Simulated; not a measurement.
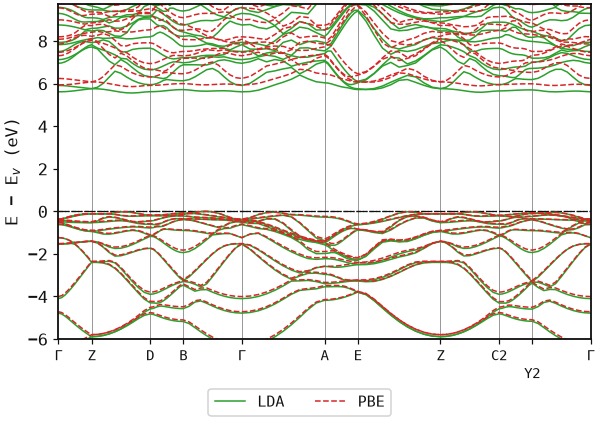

Band structures of BeH2, space group Pm (No. 6), 18 atoms in the cell, by two methods on the same cell. Each is counted from its own valence-band top.

What changes from one method to the other?

Answer. LDA gives a gap of 5.56 eV along the path and PBE gives a gap of 5.86 eV along the path. Over the top 3 filled bands the two differ by 0.02 eV on average.

Settings. LDA: DFT LDA, scalar-relativistic, plane waves, PAW, no spin polarisation, 6×4×6 k mesh, 420 eV cutoff, Gaussian smearing of 0.02 eV. PBE: DFT PBE, scalar-relativistic, plane waves, PAW, no spin polarisation, 6×4×6 k mesh, 420 eV cutoff.

The structure is an invented one, so it need not be a known or stable phase.

Wall time of the runs with 18 atoms in the input: LDA single point, 3.9 min; PBE single point, 4.1 min. They ran on one thread of Arm Neoverse V1. This isn't a like-for-like benchmark. The hosts were shared, and the program was a development build.
